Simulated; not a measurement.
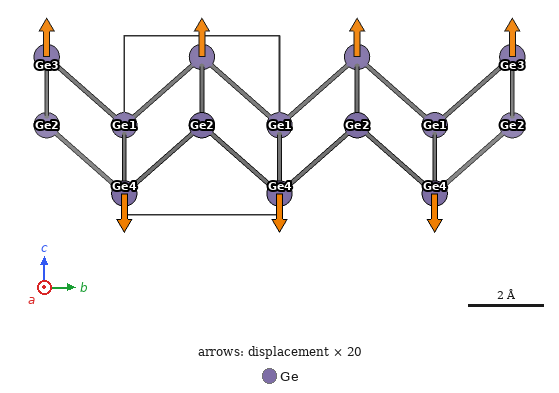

A relaxation of crystalline Ge (a generated structure, set up in P4/nmm). The starting structure is drawn; orange arrows show the displacements (the part carried along by the change of the cell is left out), 20 times their true length.

The picture is a ball-and-stick view of the cell of the calculation, repeated 1 × 2 × 1 with one cell outlined, seen along the a axis.

The calculation used DFT PBE, scalar-relativistic, plane waves, PAW. (plane-wave cutoff 420 eV; k-point mesh 12 × 12 × 10; occupations gaussian; smearing width 0.1 eV; no spin polarisation; cell and atoms relaxed; force threshold 0.01 eV/Å; at most 80 steps)

Describe the change and its energy.

Over 5 accepted moves (7 points after the start) the energy falls by 18.9 meV per cell of the calculation. Largest force component: 0.03 eV/Å at the start, 0.00024 eV/Å at the end. The pressure goes from −0.37 to 0.01 GPa. The line search rejected the trial step at point 4 of the run, counted from 0. At 1 point the geometry stayed and the basis and grid were re-selected for the new cell (energy shift of 0.3 meV per cell of the calculation at most each time). The largest moves relative to the cell, 0.053 Å, are those of Ge3 and Ge4. Ge4 goes along −c. Cell: a = b 4.155 → 4.278 Å (+3.0 %), c 4.793 → 4.416 Å (−7.9 %). Volume −2.3 %. Among the contacts that change: Ge1–Ge3 2.767 → 2.755 Å. Among the angles between lasting bonds that change: Ge3–Ge1–Ge3 97.3° → 101.8°, Ge1–Ge3–Ge2 64.1° → 66.6°, Ge3–Ge1–Ge4 115.9° → 113.4°. The space group stays P4/nmm (No. 129).

Cost: the PBE cell relaxation behind this (4 atoms in its input) needed 1.9 min of wall time on one thread of Intel Xeon 6975P-C (Granite Rapids), with a peak memory of 0.67 GiB. The command was `dft run input.yaml --threads 1 --pin off --max-ram 2560MiB --backend cpu --events-out ev --progress --plain --runs-dir out`. The host was shared, and the program was a development build.
